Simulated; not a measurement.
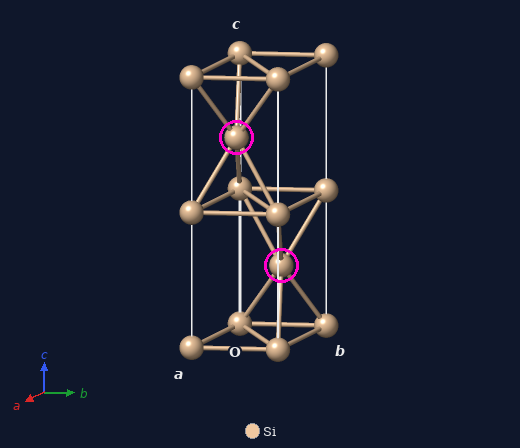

One unit cell; the ringed atoms, with their copies on corners, edges and faces, form one crystallographic orbit. Crystal: Si, the input geometry of an electronic-structure calculation (not necessarily at equilibrium); the starting structure was generated, so it need not be a known form of this composition. The drawing is computed from the coordinates (standard cell, symmetry found to 0.002 Å).

a = 2.684 Å, b = 2.684 Å, c = 8.904 Å, α = 90.00°, β = 90.00°, γ = 120.00°; space group P6_3/mmc, No. 194.

Q: Which Wyckoff position do the ringed atoms fill?

A: Si on 2c, site symmetry -6m2: 24 operations a cell over 12 that keep the site give 2 atoms, with 0 free parameters.

Q: List their coordinates.

A: (1/3, 2/3, 1/4); (2/3, 1/3, 3/4).

Run time: the calculation behind this (4 atoms in its input) took 2.5 s of wall time on 2 threads of Arm Neoverse V1. The host was shared, so the time is rough. The program was a development build.
